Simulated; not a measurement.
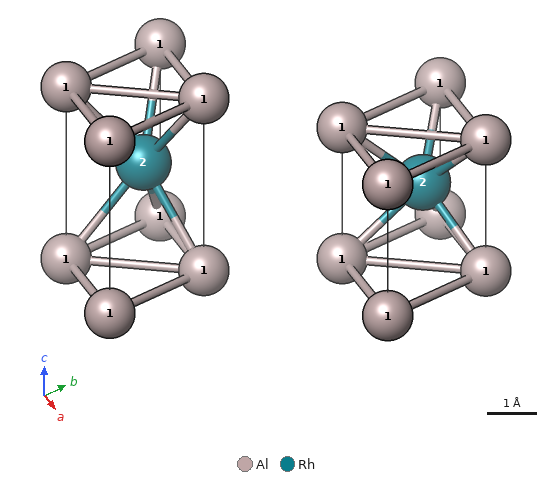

Two geometries of a crystal of AlRh (a generated structure, set up in P-6m2) (coarse preliminary run), drawn at one scale. One is the start of a relaxation, the other its converged end. Style: ball-and-stick. Shown: the cell of the calculation, from a free direction.

Computed with an electronic-structure code, DFT PBE, scalar-relativistic, plane waves, PAW. (plane-wave cutoff 420 eV; k-point mesh 6 × 6 × 6; occupations gaussian; smearing width 0.1 eV; no spin polarisation; cell and atoms relaxed; force threshold 0.04 eV/Å; at most 70 steps)

### Which of the two is the end point?

The left one is the relaxed one. No atom moves by more than 0.005 Å relative to the cell. The drawn cell changes as follows: a = b 3.031 → 2.905 Å (−4.2 %), c 2.969 → 3.893 Å (+31.1 %); the volume changes by +20.4 %. Near-neighbour distances that change, for instance: Al1–Rh2 2.295 → 2.569 Å, Rh2–Rh2 3.031 → 2.905 Å, Al1–Al1 3.031 → 2.905 Å. Bond angles that change, for instance: Rh2–Al1–Rh2 80.6° → 98.5°, Rh2–Al1–Rh2 82.7° → 68.8°, Rh2–Al1–Rh2 135.2° → 141.9°. The space group stays P-6m2 (No. 187). After 14 accepted moves (16 points after the start) the energy has fallen by 651 meV per atom. All forces vanish by symmetry, so only the cell relaxes. The pressure goes from 66.72 to 0.10 GPa. The SCF was repeated twice at an unchanged geometry on a basis and grid sized afresh for the cell, which shifted the energy by 15.8 meV per atom at most.

The PBE cell relaxation behind this (2 atoms in its input) took 22 s on one thread of Intel Xeon Platinum 8259CL (Skylake/Cascade Lake), with a peak memory of 0.36 GiB. Command: `dft run input.yaml --threads 1 --pin off --max-ram 2560MiB --backend cpu --events-out ev --progress --plain --runs-dir out`. The host was shared, so the time is rough. The program was a development build.
